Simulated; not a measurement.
Ni (P6/mmm, No. 191): the end point of a relaxation with DFT r2SCAN, scalar-relativistic, plane waves, PAW; the starting structure was generated, so it need not be a known form of this composition.

Space group P6/mmm (No. 191). a = 2.383 Å, b = 2.383 Å, c = 2.330 Å, α = 90.00°, β = 90.00°, γ = 120.00°
| atom | site | symmetry | x | y | z |
| --- | --- | --- | --- | --- | --- |
| Ni | 1a | 6/mmm | 0.0000 | 0.0000 | 0.0000 |

**What will a dark-field STEM-like image along [211] show? The image is simulated as a sum over atoms of Z^1.7, blurred by a 0.91 Å probe (no channelling). The probe carries 25 % of its weight in a tail 2.5 times as wide. Shot noise was added.**

The columns repeat on a centred rectangular net of 2.03 × 2.38 Å (plane group c2mm). All columns are alike (Ni). The shortest distance between visible columns is 1.56 Å in projection. Along the beam the structure repeats every 4.74 Å (by the cell; the image doesn't show it).

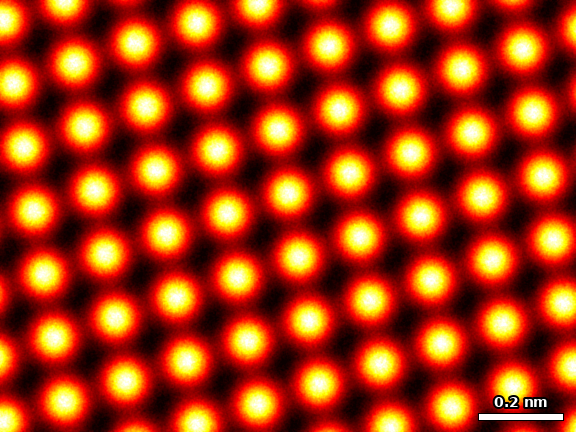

The simulated image.

Cost: the r2SCAN cell relaxation behind this needed 2.6 min (wall time) on one thread (processor not recorded). The program was a development build.
